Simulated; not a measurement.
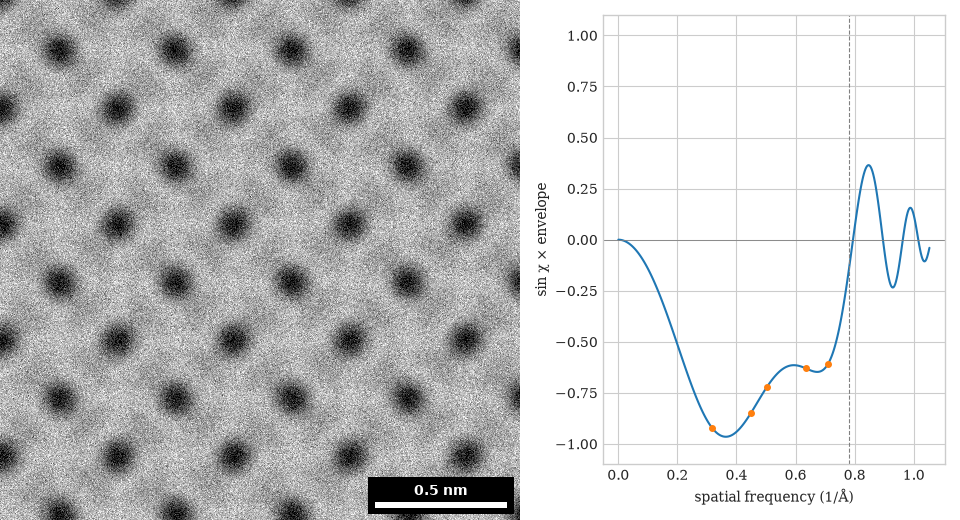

Phase-contrast TEM-like image of OsO₂ (P4_2/mnm, No. 136) along [001]. Simulated in the weak-phase-object approximation with neutral-atom potentials: 80 kV, Cs = 20 µm, defocus −110 Å (negative is underfocus), defocus spread 15 Å, aperture 0.78 1/Å. Shot noise was added. Atomic positions: the geometry relaxed (final pressure about 5 GPa) with DFT, PAW plane waves, lda+U, spin-orbit; the starting structure was generated, so it need not be a known form of this composition.

The plot gives the contrast transfer function, the aperture (dashed) and the crystal's spatial frequencies that carry visible contrast (dots).

Do the atom columns appear dark or bright, and why?

Dark. With positive Cs and underfocus sin χ is negative over the pass band, so the strongest columns (Os) come out darker than the background.

What point resolution do these settings give, and which lattice spacings pass?

About 1.3 Å (0.66 |Cs|^(1/4) λ^(3/4) with λ = 0.0418 Å). The spacings that carry visible contrast are {110} at 3.15 Å, {200} at 2.23 Å, {210} at 1.99 Å, {220} at 1.57 Å, {310} at 1.41 Å.

Run time: the run behind this (6 atoms in its input) needed 3.1 min on 2 threads of Arm Neoverse V2. Launch command: `dft run input.yaml --threads 2 --pin off --max-ram 3584MiB --backend cpu --events-out ev --progress --plain --runs-dir out`. The host was shared, so the time is rough. The program was a development build.
